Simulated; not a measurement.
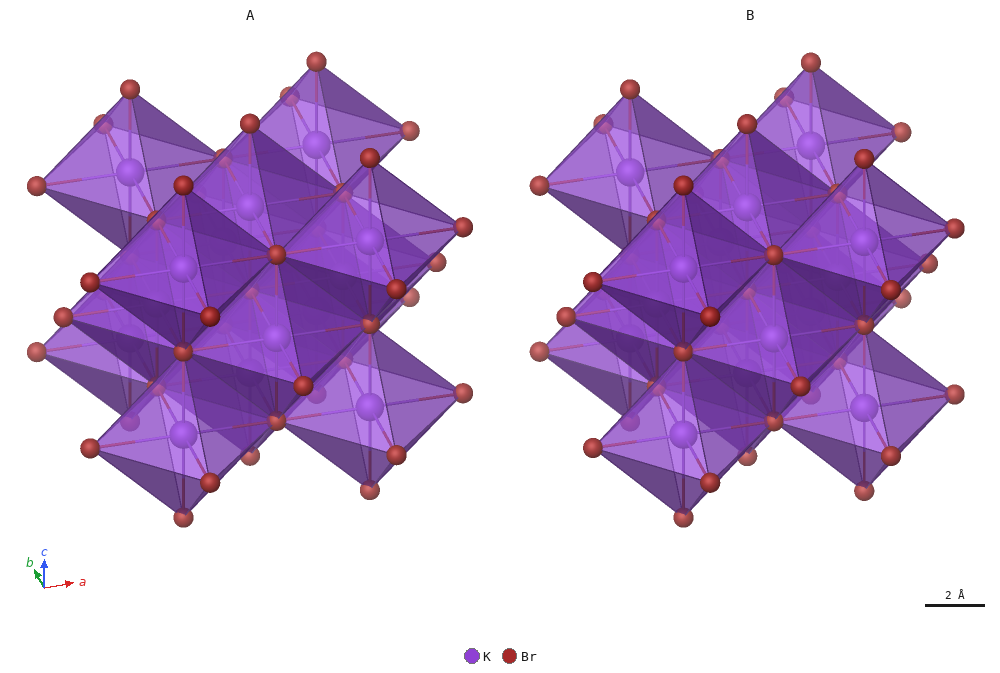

Two geometries of crystalline KBr (built on the rocksalt type) at its r2SCAN-relaxed geometry: one is the relaxed structure, the other was perturbed away from it. The picture is a polyhedral view of the conventional cell (4 times the calculation's cell), seen from a free direction. Lengths and directions refer to the drawn axes.

All numbers below come from DFT, r2SCAN, plane waves, PAW. Settings: plane-wave cutoff 500 eV; k-point mesh 6 × 6 × 6; occupations fixed; no spin polarisation.

**Which one is perturbed?**

Structure B is the perturbed one. The cell is strained by −3.0 % along a and none across it (volume −3.0 %). The atoms were relaxed with r2SCAN under that strain, and this is a single point on that geometry. It costs 4.8 meV per atom. The pressure goes from 0.0 to 0.6 GPa. The principal stresses (compression positive) are 1.5 GPa along a and 0.2 GPa across it. All forces vanish by symmetry. The band gap: 5.07 eV before, 5.14 eV after. Near-neighbour distances before and after: Br–K 3.302 → 3.203 to 3.302 Å. The space group (tolerance 0.01 Å) goes from Fm-3m (No. 225) to I4/mmm (No. 139).

Cost: of two timed runs behind this (r2SCAN single point; inputs of 2 atoms), the shorter needed 2.3 s of wall time and the longer 3.5 s, on 2 threads of Arm Neoverse V1. Launch command: `dft run input.yaml --threads 2 --pin off --max-ram 2211MiB --backend cpu --events-out ev --progress --plain --runs-dir out`. The hosts were shared, and the program was a development build.
